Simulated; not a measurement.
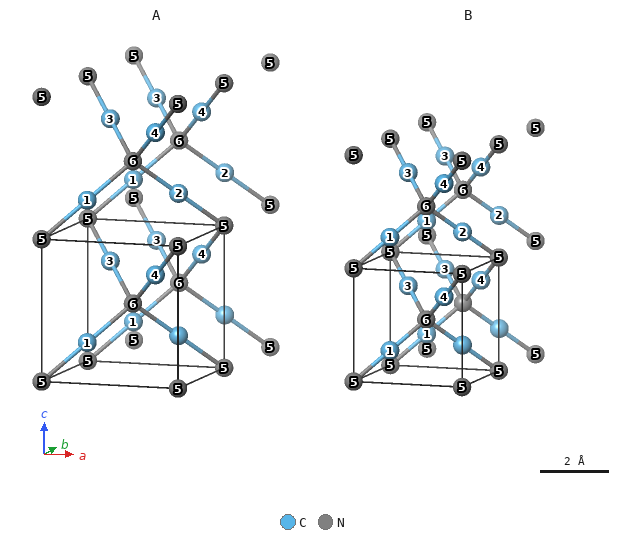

Two geometries of solid C2N (a generated structure, set up in Pn-3m) (coarse preliminary run), drawn at one scale. One is the start of a relaxation, the other its converged end. Style: ball-and-stick. Shown: the cell of the calculation, repeated 1 × 2 × 2 with one cell outlined, slightly off an axis.

Theory: DFT PBE, scalar-relativistic, plane waves, PAW. Set-up: plane-wave cutoff 420 eV; k-point mesh 4 × 4 × 4; occupations gaussian; smearing width 0.1 eV; no spin polarisation; cell and atoms relaxed; force threshold 0.04 eV/Å; at most 70 steps.

**Which of the two is the end point?**

Structure B is the relaxed one. The energy falls by 1036 meV per atom in 7 accepted moves (9 points after the start). All forces vanish by symmetry, so only the cell relaxes. The pressure goes from −25.60 to 0.00 GPa. At 2 points the geometry stayed and the basis and grid were re-selected for the new cell (energy shift of 3.8 meV per atom at most each time). No atom moves by more than 0.005 Å relative to the cell. The drawn cell changes as follows: a = b = c 4.286 → 3.408 Å (−20.5 %); the volume changes by −49.7 %. Near-neighbour distances that change, for instance: C1–N5 1.856 → 1.476 Å. The space group stays Pn-3m (No. 224). Cost: 25 s on 1 thread of Intel(R) Xeon(R) Processor @ 2.50GHz (Skylake/Cascade Lake), with other jobs on the host, peak memory 0.33 GiB.
